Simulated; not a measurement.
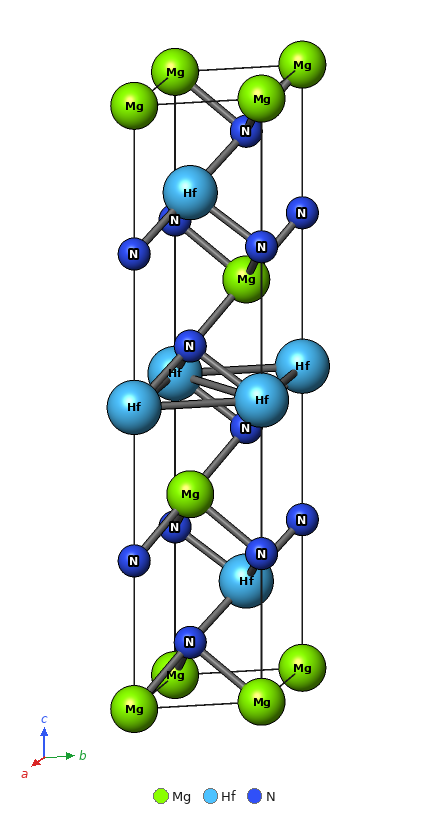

View slightly off an axis, drawn as a ball-and-stick model. The wireframe shows the conventional unit cell.

HfMgN2, space group R-3m (No. 166), a = 3.181 Å, b = 3.181 Å, c = 15.351 Å, α = 90.00°, β = 90.00°, γ = 120.00°. The structure was taken from a structure type filled with these elements by a generator (whether the compound takes this form wasn't checked). Earlier steps of the study may have refined or changed the cell and positions. It was run through an electronic-structure code as a DFT input.

This one geometry was computed with an electronic-structure code (DFT, plane waves, PAW) at three levels of theory: r2SCAN, PBE and HSE06. It was relaxed beforehand with r2SCAN.

Which level gives the highest pressure at this volume, and what does that say about its equilibrium volume?

Answer. Highest: PBE (3.8 GPa), which points to the largest equilibrium volume. Lowest, with the smallest volume: r2SCAN (0.0 GPa) and HSE06 (-0.3 GPa). Levels within 0.5 GPa of each other can't be told apart.

How does the band gap change with the level of theory?

Answer. PBE: a gap of 1.18 eV, indirect; r2SCAN: a gap of 1.58 eV, indirect; HSE06: a gap of 2.18 eV, indirect.

Collect the results in a table.

Answer.
| level | cutoff (eV) | k-mesh of the run's cell | gap (eV) | pressure (GPa) |
| --- | --- | --- | --- | --- |
| r2SCAN | 500 | 10×10×10 | 1.58 | 0.0 |
| PBE | 420 | 10×10×10 | 1.18 | 3.8 |
| HSE06 | 420 | 6×6×6 | 2.18 | -0.3 |

Gaps are taken on the k-mesh, the band path or extra points of each run.

Wall-clock times with 4 atoms in the input: PBE single point, 13 s; r2SCAN single point, 33 s; HSE06 single point, 7.8 min. They ran on 2 threads (processor not recorded). Each time covers all that its run computed. The program was a development build.
